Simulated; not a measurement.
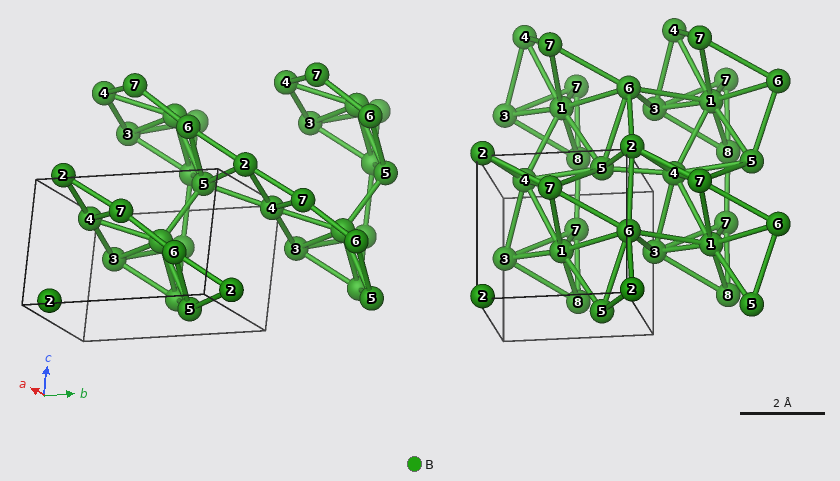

Two geometries of a crystal of B (built on the beta-tungsten (A15)_223 type) (coarse preliminary run), drawn at one scale. One is the start of a relaxation, the other its converged end. The picture is a ball-and-stick view of the cell of the calculation, repeated 1 × 2 × 2 with one cell outlined, seen from a free direction.

These are results of DFT PBE, scalar-relativistic, plane waves, PAW, not measurements. Settings: plane-wave cutoff 420 eV; k-point mesh 6 × 6 × 6; occupations gaussian; smearing width 0.1 eV; no spin polarisation; cell and atoms relaxed; force threshold 0.015 eV/Å; at most 120 steps.

> Which geometry has the lower energy?

The left one is the relaxed one. The atom that moves furthest relative to the cell is B6 (1.32 Å along [1 −2 −1]). Cell: a 3.636 → 4.340 Å (+19.4 %), b 3.622 → 4.363 Å (+20.5 %), c 3.589 → 3.254 Å (−9.3 %), α 90.0° → 80.2°, β 91.2° → 101.2°, γ 91.4° → 111.1°. Volume +18.7 %. Among the contacts that change: B3–B6 1.981 → 4.529 Å, B1–B6 2.152 → 4.502 Å, B1–B3 2.285 → 3.657 Å, B1–B4 2.021 → 3.340 Å. Among the angles between lasting bonds that change: B2–B4–B3 113.1° → 177.4°, B1–B4–B5 121.9° → 178.1°, B8–B7–B8 172.8° → 123.0°. The space group stays P1 (No. 1). After 22 accepted moves (25 points after the start) the energy has fallen by 1328 meV per atom. The largest force component goes from 1.1 to 0.004 eV/Å. The pressure goes from 17.77 to 0.01 GPa. The line search rejected the trial step at point 13 of the run, counted from 0. The SCF was repeated twice at an unchanged geometry on a basis and grid sized afresh for the cell, which shifted the energy by 42.5 meV per atom at most. The run took roughly 4 core-minutes on a shared host.
